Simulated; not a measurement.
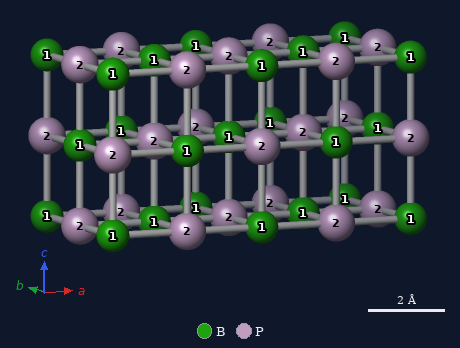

Reference structure: solid BP (a generated structure, set up in Fm-3m). A ball-and-stick model of the conventional cell (4 times the calculation's cell), repeated 2 × 1 × 1 with one cell outlined, seen slightly off an axis. Lengths and directions refer to the drawn axes.

Computed with DFT, PBE, PAW with the program's default frozen-core files, scalar-relativistic. Settings: plane-wave cutoff 420 eV; k-point mesh 16 × 16 × 16; occupations fermi dirac; smearing width 0.05 eV; no spin polarisation.

Now this is done to it. All lengths are scaled by +1.0 % (volume +3.0 %), the atoms keeping their fractional coordinates. No relaxation follows.

Question: Predict the response.

Answer: The energy rises by 4.5 meV per atom. The pressure goes from 0.0 to −4.5 GPa. All forces vanish by symmetry. Some distances before and after: B–P 2.160 → 2.181 Å. The space group stays Fm-3m (No. 225).

Time and hardware: of two timed runs behind this (inputs of 2 atoms), the shorter took 1.6 s of wall time and the longer 6.6 s, on one thread of Intel Xeon 6975P-C (Granite Rapids). The hosts were shared, and the program was a development build.
